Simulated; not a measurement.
# twin(10-11) boundary in hcp Co with Pd (substitutional): structure and resistance

How much does the twin(10-11) boundary in hcp Co with Pd (substitutional) reflect electrons?

Calculated with an electronic-structure code; plane-wave DFT, PBE, PAW files, collinear spin; relaxation of a bicrystal slab with its lowest layers held; PAW set soft_1, in the first sound run; inputs show where later runs differ.

## 1. Starting point

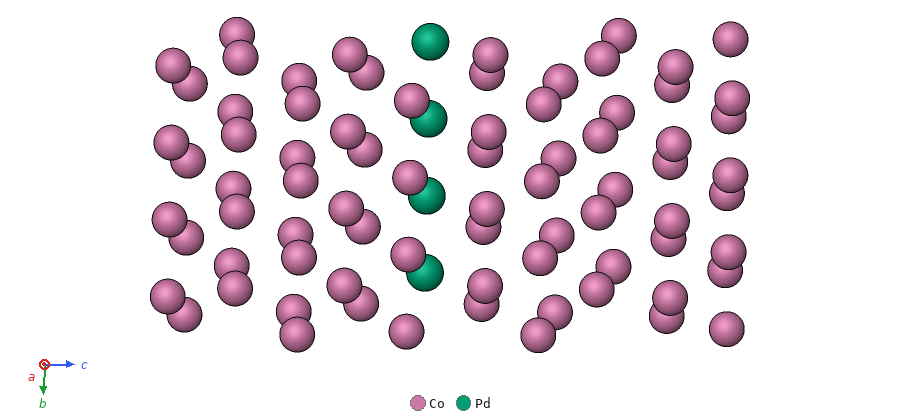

Start, viewed from the side, with the c axis across the page; cobalt pink, palladium teal. 1×4×1 cells are drawn.

The cell holds 20 atoms: 19 Co and 1 Pd. Its edges and angles: a = 4.796 Å, b = 2.505 Å, c = 28.889 Å, α = 90.0°, β = 90.0°, γ = 74.9°. It derives from Co. built on the (1 0 1) plane; 2 overlapping atoms removed and the grains opened by 0 Å. Vacuum lies along c.

## 2. Relaxing the bicrystal

The boundary is built by mirroring the lower grain in the boundary plane and removing any atoms that overlap; then the Pd is put in at the boundary. A thin bicrystal slab is relaxed first, with the lowest layers held and the upper grain free to shift and open.

The input, input.yaml:

```yaml
crystal:
  lattice:
    - [4.7957693491, 0.0, 0.0]
    - [0.6544340129, 2.4184179297, 0.0]
    - [0.0, 0.0, 28.8887866852]
  atoms:
    - { symbol: Co, position: [0.6287194994, 0.477306917, 0.1730775354], spin: 2.0 }
    - { symbol: Co, position: [0.0921061869, 0.7456135732, 0.1841352036], spin: 2.0 }
    - { symbol: Co, position: [0.4090396245, 0.0871468544, 0.2394235449], spin: 2.0 }
    - { symbol: Co, position: [0.8724263121, 0.3554535106, 0.2504812132], spin: 2.0 }
    - { symbol: Co, position: [0.1893597497, 0.6969867919, 0.3057695544], spin: 2.0 }
    - { symbol: Co, position: [0.6527464372, 0.965293448, 0.3168272227], spin: 2.0 }
    - { symbol: Co, position: [0.9696798748, 0.3068267293, 0.3721155639], spin: 2.0 }
    - { symbol: Co, position: [0.4330665624, 0.5751333854, 0.3831732322], spin: 2.0 }
    - { symbol: Co, position: [0.75, 0.9166666667, 0.4384615735], spin: 2.0 }
    - { symbol: Pd, position: [0.2133866875, 0.1849733228, 0.4495192417] }
    - { symbol: Co, position: [0.4330665624, 0.5751333854, 0.5158652512], spin: 2.0 }
    - { symbol: Co, position: [0.9696798748, 0.3068267293, 0.5269229195], spin: 2.0 }
    - { symbol: Co, position: [0.6527464372, 0.965293448, 0.5822112607], spin: 2.0 }
    - { symbol: Co, position: [0.1893597497, 0.6969867919, 0.593268929], spin: 2.0 }
    - { symbol: Co, position: [0.8724263121, 0.3554535106, 0.6485572702], spin: 2.0 }
    - { symbol: Co, position: [0.4090396245, 0.0871468544, 0.6596149385], spin: 2.0 }
    - { symbol: Co, position: [0.0921061869, 0.7456135732, 0.7149032798], spin: 2.0 }
    - { symbol: Co, position: [0.6287194994, 0.477306917, 0.725960948], spin: 2.0 }
    - { symbol: Co, position: [0.3117860617, 0.1357736357, 0.7812492893], spin: 2.0 }
    - { symbol: Co, position: [0.8483993742, 0.8674669796, 0.7923069575], spin: 2.0 }
magnetization:
  spin_polarized: true
kpoints:
  mp_grid: { grid: [10, 10, 1] }
hamiltonian:
  xc: pbe
  pseudopotentials: { kind: paw, paw: { folder: soft_1 } }
scf:
  occupations: { method: fermi_dirac, width: 0.1 }
relax:
  f_tol: 0.03
  max_steps: 80
  constraints: [{ sites: [0, 1, 2, 3] }]
```

The run is started by

```
dft run input.yaml --threads 4 --pin off --max-ram 15360MiB --backend cpu --events-out ev --progress --plain --runs-dir out
```

Numbers of over 12 decimals in the logs are rounded to 6 here.

The program printed:

```text
Engine: dft, aarch64-unknown-linux-gnu
Pseudopotentials: kind: paw
Pseudopotential: Co, paw, valence charge 17, recommended cutoff 420 eV (normal), soft_1/Co.paw
Pseudopotential: Pd, paw, valence charge 18, recommended cutoff 420 eV (normal), soft_1/Pd.paw
Functional definition: PBE
  parameter kappa = 0.804
  parameter beta = 0.066725
  exchange = pbe_x(kappa = kappa, mu = beta*pi^2/3)
  correlation = pbe_c(beta = beta)
Crystal: 20 atoms, lattice volume = 335.057 Å³
Basis set: ecut = 420 eV, 6471 PW (Γ), exchange–correlation on 72×36×400 points (8 copies of the dense FFT grid, shifted against one another)
Bands: 228, of which v1, the nominal top of the filled ones, is band 171 counted from 1 (170 counted from 0)
Symmetry: 2 space group operations
Space group: Cm (ITA 8), of the structure as read, at distance tolerance 6.9e-5 Å
Magnetic group: BNS 8.32 (UNI 39), of the structure as read, at distance tolerance 6.9e-5 Å
k-points: 31 of 100 (time reversal used)
Non-local potential: Co, projectors of the file, l = 0: 3, l = 1: 2, l = 2: 3, l = 3: 1
Non-local potential: Pd, projectors of the file, l = 0: 2, l = 1: 2, l = 2: 2, l = 3: 1
PAW form: soft (Blöchl's): semilocal exchange-correlation on the pseudo side does not see the compensation charge
PAW one-centre angular grid: Co, 590 points (default); XC on 64 Gauss nodes
PAW one-centre angular grid: Pd, 590 points (default); XC on 64 Gauss nodes
Initial density: superposition of atomic densities (neutral atoms: chi_scale 0, normalization atom)
Starting moments: Σ|m| = 38 μB on 19 of 20 sites
Initial wavefunctions: pseudopotential atomic-orbital guess
Functional: x = pbe(κ = 0.804, μ = 0.219515), c = pbe(β = 0.066725)
SCF iter   1: F=—  HF=-104363.467780 eV  |F-HF|=—  |Δ(HF+E_count)|=         —  Δρ=7.86e-2 (↑7.86e-2 ↓7.86e-2)  dr2=3.67e2  dr2_m=7.07e-1  M=33.021 μB ∫|m|=34.970 μB  β_m=0.30  ethr=3.10e-3  ⟨swp⟩=6.4  Hψ=55156  notcnv=0  defer=1211
Mixer restart at iter 1: flushing history
preconditioner: auto → LDOS  [metal: Δε(μ)=0.001 eV  Ē_g=7.948 eV  σ=0.100 eV  W_gap=0.00  n_scr=100 (ndim 8)  ℏωp=27.3 eV  f_vac=0.291  D(μ)=22.00/eV (n_scr^D=254)]
spin=Collinear: LDOS preconditioning applied to the charge; magnetization (m = ρ↑ − ρ↓) channel mixes plain (no charge-response kernel on spin).
SCF iter   2: F=—  HF=-104352.602162 eV  |F-HF|=—  |Δ(HF+E_count)|=    1.09e1  Δρ=5.31e-2 (↑5.31e-2 ↓4.60e-2)  dr2=1.08e2  dr2_m=5.24e-1  M=33.442 μB ∫|m|=35.351 μB  β_m=0.33  ethr=3.10e-3  ⟨swp⟩=3.0  Hψ=28415  notcnv=0  defer=1604
SCF iter   3: F=—  HF=-104359.969438 eV  |F-HF|=—  |Δ(HF+E_count)|=    7.37e0  Δρ=1.99e-2 (↑1.66e-2 ↓1.99e-2)  dr2=1.93e1  dr2_m=2.61e-1  M=33.581 μB ∫|m|=35.879 μB  β_m=0.35  ethr=3.10e-3  ⟨swp⟩=2.9  Hψ=22665  notcnv=0  defer=1653
SCF iter   4: F=—  HF=-104363.947559 eV  |F-HF|=—  |Δ(HF+E_count)|=    3.98e0  Δρ=1.11e-2 (↑1.11e-2 ↓9.81e-3)  dr2=2.44e0  dr2_m=6.91e-2  M=33.291 μB ∫|m|=36.029 μB  β_m=0.53  ethr=3.10e-3  ⟨swp⟩=2.0  Hψ=16268  notcnv=0  defer=1676
SCF iter   5: F=—  HF=-104365.649520 eV  |F-HF|=—  |Δ(HF+E_count)|=    1.70e0  Δρ=3.96e-3 (↑3.96e-3 ↓3.82e-3)  dr2=1.43e-1  dr2_m=1.42e-2  M=32.772 μB ∫|m|=35.929 μB  β_m=0.53  ethr=7.16e-4  ⟨swp⟩=2.7  Hψ=22363  notcnv=0  defer=1668
SCF iter   6: F=—  HF=-104365.623821 eV  |F-HF|=—  |Δ(HF+E_count)|=         —  Δρ=3.14e-3 (↑2.57e-3 ↓3.14e-3)  dr2=5.53e-2  dr2_m=1.39e-2  M=32.641 μB ∫|m|=35.807 μB  β_m=0.53  ethr=4.19e-5  ⟨swp⟩=2.8  Hψ=29069  notcnv=0  defer=1691
SCF iter   7: F=—  HF=-104365.619208 eV  |F-HF|=—  |Δ(HF+E_count)|=   4.61e-3  Δρ=1.38e-3 (↑8.64e-4 ↓1.38e-3)  dr2=1.42e-2  dr2_m=2.18e-3  M=32.676 μB ∫|m|=35.791 μB  β_m=0.57  ethr=1.62e-5  ⟨swp⟩=2.0  Hψ=21378  notcnv=0  defer=1677
SCF iter   8: F=—  HF=-104365.620394 eV  |F-HF|=—  |Δ(HF+E_count)|=   1.19e-3  Δρ=1.17e-3 (↑1.17e-3 ↓7.62e-4)  dr2=1.29e-2  dr2_m=5.42e-4  M=32.669 μB ∫|m|=35.784 μB  β_m=0.47  ethr=4.18e-6  ⟨swp⟩=2.5  Hψ=24694  notcnv=0  defer=1688
SCF iter   9: F=—  HF=-104365.618091 eV  |F-HF|=—  |Δ(HF+E_count)|=   2.30e-3  Δρ=3.01e-4 (↑3.01e-4 ↓1.51e-4)  dr2=5.59e-4  dr2_m=7.15e-5  M=32.671 μB ∫|m|=35.778 μB  β_m=0.45  ethr=3.78e-6  ⟨swp⟩=2.0  Hψ=19135  notcnv=0  defer=1680
SCF iter  10: F=—  HF=-104365.617943 eV  |F-HF|=—  |Δ(HF+E_count)|=   1.48e-4  Δρ=1.43e-4 (↑7.44e-5 ↓1.43e-4)  dr2=1.53e-4  dr2_m=1.86e-5  M=32.673 μB ∫|m|=35.776 μB  β_m=0.52  ethr=1.64e-7  ⟨swp⟩=3.1  Hψ=26864  notcnv=0  defer=1678
SCF iter  11: F=—  HF=-104365.618029 eV  |F-HF|=—  |Δ(HF+E_count)|=   8.64e-5  Δρ=4.75e-5 (↑3.75e-5 ↓4.75e-5)  dr2=1.94e-5  dr2_m=8.58e-7  M=32.670 μB ∫|m|=35.773 μB  β_m=0.46  ethr=4.50e-8  ⟨swp⟩=2.0  Hψ=19341  notcnv=0  defer=1679
SCF iter  12: F=-104365.618020 eV  HF=-104365.618031 eV  |F-HF|=1.15e-5  |Δ(HF+E_count)|=   1.81e-6  Δρ=3.53e-5 (↑1.59e-5 ↓3.53e-5)  dr2=1.35e-5  dr2_m=6.34e-7  M=32.669 μB ∫|m|=35.772 μB  ethr=5.68e-9  ⟨swp⟩=2.8  Hψ=48350  notcnv=0
SCF 1 converged in 12 iterations: F = -104365.618020 eV  dr2 = 1.35e-5
  greatest PAW one-centre occupation: 1.001 electrons in one spin orbital (limit 2), on the Co atom at site 0 (counted from 0), in its partial waves of l = 1
relax step   1: F+E_penalty+E_count = -104365.61801958 eV  Δ(F+E_penalty+E_count) = +0.000e0 eV  max|allowed force component| = 9.673e-1 eV/Å  Δτ_max = 0.0000 Å  (12 SCF iters, dr2 threshold 2.25e-5 eV, accepted)
Initial density: handed on by an earlier stage of this run
Starting moments: Σ|m| = 38 μB on 19 of 20 sites; this step starts from the density that it was given
Initial wavefunctions: those handed on with the density
iter 1 solved again at ethr=3.81e-5 eV; its pass at ethr=3.10e-3 eV (dr2=1.30e-1 eV) is discarded
SCF iter   1: F=—  HF=-104365.762323 eV  |F-HF|=—  |Δ(HF+E_count)|=         —  Δρ=3.93e-3 (↑3.93e-3 ↓2.78e-3)  dr2=1.11e-1  dr2_m=2.04e-2  M=32.623 μB ∫|m|=35.705 μB  β_m=0.30  ethr=3.81e-5  ⟨swp⟩=2.0  Hψ=51572  notcnv=0  defer=1690
preconditioner: auto → LDOS  [metal: Δε(μ)=0.001 eV  Ē_g=7.997 eV  σ=0.100 eV  W_gap=0.00  n_scr=100 (ndim 8)  ℏωp=27.3 eV  f_vac=0.299  D(μ)=20.71/eV (n_scr^D=226)]
spin=Collinear: LDOS preconditioning applied to the charge; magnetization (m = ρ↑ − ρ↓) channel mixes plain (no charge-response kernel on spin).
SCF iter   2: F=—  HF=-104365.752657 eV  |F-HF|=—  |Δ(HF+E_count)|=   9.67e-3  Δρ=2.53e-3 (↑2.53e-3 ↓1.83e-3)  dr2=2.65e-2  dr2_m=9.58e-3  M=32.627 μB ∫|m|=35.710 μB  β_m=0.40  ethr=3.25e-5  ⟨swp⟩=2.0  Hψ=19030  notcnv=0  defer=1695
[...]
SCF iter   1: F=—  HF=-104365.885382 eV  |F-HF|=—  |Δ(HF+E_count)|=         —  Δρ=1.70e-3 (↑1.70e-3 ↓1.17e-3)  dr2=2.25e-2  dr2_m=3.54e-3  M=32.544 μB ∫|m|=35.601 μB  β_m=0.65  ethr=1.26e-4  ⟨swp⟩=4.6  Hψ=29292  notcnv=0  defer=1710
preconditioner: auto → LDOS  [metal: Δε(μ)=0.003 eV  Ē_g=8.025 eV  σ=0.100 eV  W_gap=0.01  n_scr=38 (ndim 8)  ℏωp=27.3 eV  f_vac=0.304  D(μ)=20.36/eV (n_scr^D=222)]
spin=Collinear: LDOS preconditioning applied to the charge; magnetization (m = ρ↑ − ρ↓) channel mixes plain (no charge-response kernel on spin).
SCF iter   2: F=—  HF=-104365.886214 eV  |F-HF|=—  |Δ(HF+E_count)|=   8.32e-4  Δρ=7.61e-4 (↑7.61e-4 ↓5.33e-4)  dr2=5.72e-3  dr2_m=6.71e-4  M=32.540 μB ∫|m|=35.602 μB  β_m=0.42  ethr=6.59e-6  ⟨swp⟩=2.5  Hψ=22329  notcnv=0  defer=1711
SCF iter   3: F=—  HF=-104365.885420 eV  |F-HF|=—  |Δ(HF+E_count)|=   7.94e-4  Δρ=4.54e-4 (↑4.54e-4 ↓3.60e-4)  dr2=2.36e-4  dr2_m=3.63e-4  M=32.537 μB ∫|m|=35.599 μB  β_m=0.49  ethr=1.68e-6  ⟨swp⟩=2.7  Hψ=20261  notcnv=0  defer=1711
SCF iter   4: F=—  HF=-104365.885721 eV  |F-HF|=—  |Δ(HF+E_count)|=   3.01e-4  Δρ=1.90e-4 (↑1.90e-4 ↓1.68e-4)  dr2=3.49e-4  dr2_m=6.34e-5  M=32.537 μB ∫|m|=35.598 μB  β_m=0.52  ethr=6.91e-8  ⟨swp⟩=3.0  Hψ=29525  notcnv=0  defer=1711
SCF iter   5: F=—  HF=-104365.885787 eV  |F-HF|=—  |Δ(HF+E_count)|=   6.51e-5  Δρ=5.53e-5 (↑5.31e-5 ↓5.53e-5)  dr2=1.70e-5  dr2_m=5.64e-6  M=32.535 μB ∫|m|=35.597 μB  β_m=0.50  ethr=6.91e-8  ⟨swp⟩=2.0  Hψ=19348  notcnv=0  defer=1711
SCF iter   6: F=—  HF=-104365.885792 eV  |F-HF|=—  |Δ(HF+E_count)|=   4.93e-6  Δρ=2.78e-5 (↑2.59e-5 ↓2.78e-5)  dr2=1.43e-5  dr2_m=1.60e-6  M=32.535 μB ∫|m|=35.596 μB  β_m=0.58  ethr=4.98e-9  ⟨swp⟩=2.4  Hψ=23606  notcnv=0  defer=1711
SCF iter   7: F=—  HF=-104365.885795 eV  |F-HF|=—  |Δ(HF+E_count)|=   3.17e-6  Δρ=2.33e-5 (↑2.15e-5 ↓2.33e-5)  dr2=9.89e-6  dr2_m=6.23e-7  M=32.534 μB ∫|m|=35.595 μB  β_m=0.51  ethr=4.18e-9  ⟨swp⟩=2.1  Hψ=18855  notcnv=0  defer=1711
SCF iter   8: F=—  HF=-104365.885795 eV  |F-HF|=—  |Δ(HF+E_count)|=   4.16e-8  Δρ=1.00e-5 (↑1.00e-5 ↓8.02e-6)  dr2=1.99e-6  dr2_m=1.97e-7  M=32.534 μB ∫|m|=35.595 μB  β_m=0.61  ethr=2.90e-9  ⟨swp⟩=2.0  Hψ=19366  notcnv=0  defer=1711
SCF iter   9: F=—  HF=-104365.885795 eV  |F-HF|=—  |Δ(HF+E_count)|=   1.86e-7  Δρ=7.13e-6 (↑7.13e-6 ↓5.64e-6)  dr2=7.42e-7  dr2_m=3.89e-8  M=32.534 μB ∫|m|=35.595 μB  β_m=0.52  ethr=5.82e-10  ⟨swp⟩=2.2  Hψ=20291  notcnv=0  defer=1711
SCF iter  10: F=—  HF=-104365.885795 eV  |F-HF|=—  |Δ(HF+E_count)|=   1.14e-7  Δρ=2.85e-6 (↑2.85e-6 ↓2.38e-6)  dr2=3.48e-8  dr2_m=1.68e-8  M=32.533 μB ∫|m|=35.595 μB  β_m=0.62  ethr=2.18e-10  ⟨swp⟩=2.2  Hψ=20471  notcnv=0  defer=1711
SCF iter  11: F=—  HF=-104365.885795 eV  |F-HF|=—  |Δ(HF+E_count)|=   1.89e-8  Δρ=2.12e-6 (↑2.12e-6 ↓8.29e-7)  dr2=1.83e-8  dr2_m=3.25e-9  M=32.533 μB ∫|m|=35.595 μB  β_m=0.60  ethr=1.02e-11  ⟨swp⟩=3.2  Hψ=29265  notcnv=0  defer=1711
SCF iter  12: F=—  HF=-104365.885795 eV  |F-HF|=—  |Δ(HF+E_count)|=   6.11e-9  Δρ=7.71e-7 (↑7.71e-7 ↓5.41e-7)  dr2=8.81e-9  dr2_m=6.28e-10  M=32.533 μB ∫|m|=35.595 μB  β_m=0.54  ethr=5.37e-12  ⟨swp⟩=3.1  Hψ=27821  notcnv=0  defer=1711
SCF iter  13: F=-104365.885795 eV  HF=-104365.885795 eV  |F-HF|=7.46e-8  |Δ(HF+E_count)|=  4.37e-10  Δρ=2.53e-6 (↑2.22e-7 ↓2.53e-6)  dr2=7.75e-8  dr2_m=4.55e-9  M=32.533 μB ∫|m|=35.595 μB  ethr=2.58e-12  ⟨swp⟩=1.4  Hψ=41198  notcnv=0
SCF 5 converged in 13 iterations: F = -104365.885795 eV  dr2 = 7.75e-8
relax step   5: F+E_penalty+E_count = -104365.88579474 eV  Δ(F+E_penalty+E_count) = -1.168e-3 eV  max|allowed force component| = 1.055e-2 eV/Å  Δτ_max = 0.0291 Å  (13 SCF iters, accepted)
SCF converged after 13 iterations
Magnetization: 32.5335 μB (186.7667 up, 154.2333 down)
Absolute magnetization: 35.6262 μB (∫|ρ↑−ρ↓|, with the PAW one-centre terms)
Spin contamination: 0.6317 ħ² per cell (⟨S²⟩ above its minimum at these occupations)
Per-site moments (μB) at R_I (Å): [(1.890159, 1.033141), (1.830370, 1.033141), (1.735313, 1.017229), (1.747507, 1.024540), (1.720523, 1.023106), (1.681895, 1.016524), (1.777355, 0.988522), (1.776428, 0.988522), (1.840098, 1.008872), (0.362773, 1.008872), (1.778244, 0.987076), (1.779474, 0.987076), (1.689966, 1.012053), (1.715307, 1.025149), (1.701430, 1.020040), (1.715438, 1.012053), (1.737836, 0.990077), (1.710351, 1.011888), (1.808712, 1.011888), (1.861958, 0.990077)]
Free energy (F): -104365.885795 eV
Harris-Foulkes:  -104365.885795 eV  (|F-HF|=7.46e-8)
Internal energy: -104365.202020 eV  (E = F + TS)
E sigma→0 (E₀):  -104365.543907 eV
Entropy (-TS):   -0.683775 eV (-34.189 meV/atom)
Fermi energy:    10.896312 eV
--- Per-component energies (eV) ---
  E_band       = -7462.262672
  E_kinetic    = 5980.085214
  E_local      = -525689.195216  (includes V_loc(G=0)·N_el)
  E_nonlocal   = 8632.468304
  E_hartree    = 258499.575363
  E_xc         = -1881.938914
  E_vxc        = -2418.383032  (∫ρ·V_xc dr)
  E_paw        = -33676.317069  (= ΣΔE_a)
  E_vpaw       = -10966.455364  (= ΣTr[D̂ρ^β])
  E_aug_tail   = 0.000100  (compensation charges beyond the density's cutoff)
  E_ewald      = 183770.120198
  E_smearing   = -0.683775  (= −TS)
  E_closure    = 0.000000  (closes the sum)
  Σ components = -104365.885795   (vs F -104365.885795, Δ=0.00e0)
--- Forces (eV/Å), atoms counted from 1 ---
  atom   1  Co    -0.03795789     0.01027156     0.46832231
  atom   2  Co     0.11467758    -0.03103223     0.25280167
  atom   3  Co    -0.04356708     0.01178944    -0.31546948
  atom   4  Co    -0.01146919     0.00310361    -0.38981593
  atom   5  Co    -0.00286400     0.00077501    -0.00683650
  atom   6  Co     0.00243959    -0.00066016    -0.01055173
  atom   7  Co    -0.00187854     0.00050834     0.00482820
  atom   8  Co     0.00158054    -0.00042770    -0.00145314
  atom   9  Co     0.00072172    -0.00019530     0.00231309
  atom  10  Pd    -0.00290708     0.00078667     0.00172377
  atom  11  Co    -0.00354163     0.00095838    -0.00066464
  atom  12  Co    -0.00007319     0.00001981    -0.00706793
  atom  13  Co     0.00137073    -0.00037093    -0.00329451
  atom  14  Co    -0.00426078     0.00115298    -0.00007970
  atom  15  Co    -0.00186143     0.00050371    -0.00227869
  atom  16  Co    -0.00151870     0.00041097    -0.00084001
  atom  17  Co    -0.00107443     0.00029075    -0.00013107
  atom  18  Co    -0.00357227     0.00096667    -0.00013258
  atom  19  Co    -0.00251119     0.00067954     0.00468382
  atom  20  Co    -0.00172431     0.00046661     0.00407608
  max |Σ_I F_I| component: 1.33e-4 eV/Å
--- Relaxed structure (5 steps of the walk, 5 accepted, 0 SCFs on fresh bases) ---
  F+E_penalty+E_count = -104365.88579474 eV   max|allowed force component| = 1.055e-2 eV/Å
  atoms:
    - { symbol: Co, position: [0.628719, 0.477307, 0.173078] }
    - { symbol: Co, position: [0.092106, 0.745614, 0.184135] }
    - { symbol: Co, position: [0.409040, 0.087147, 0.239424] }
    - { symbol: Co, position: [0.8724263121, 0.355454, 0.2504812132] }
    - { symbol: Co, position: [0.185960, 0.698687, 0.305791] }
    - { symbol: Co, position: [0.649696, 0.966819, 0.315578] }
    - { symbol: Co, position: [0.954498, 0.314418, 0.370448] }
    - { symbol: Co, position: [0.441258, 0.571038, 0.381273] }
    - { symbol: Co, position: [0.718229, 0.932552, 0.447475] }
    - { symbol: Pd, position: [0.189924, 0.196705, 0.448180] }
    - { symbol: Co, position: [0.447559, 0.567887, 0.514628] }
    - { symbol: Co, position: [0.959596, 0.311869, 0.525974] }
    - { symbol: Co, position: [0.656249, 0.963542, 0.580642] }
    - { symbol: Co, position: [0.192490, 0.695422, 0.590325] }
    - { symbol: Co, position: [0.881438, 0.350948, 0.645709] }
    - { symbol: Co, position: [0.417176, 0.083079, 0.656438] }
    - { symbol: Co, position: [0.103228, 0.740052, 0.711749] }
    - { symbol: Co, position: [0.640088, 0.471622, 0.722072] }
    - { symbol: Co, position: [0.332503, 0.125415, 0.775930] }
    - { symbol: Co, position: [0.865664, 0.858835, 0.785598] }
```

Elapsed: 23 min, on 4 threads of Arm Neoverse V1, shared host; peak memory 4 GiB; 1.5 h of CPU time.

[end of part 1 of 2]

[Logs are printed without paths, hosts, clocks, repeated set-up lines and the standing remarks that a program may print on its own settings, such as how far it seeks lower states.]

[Hosts, paths, dates, database ids (printed as entryN), source tags and the programs' standing remarks are cut or masked in the printed files.]
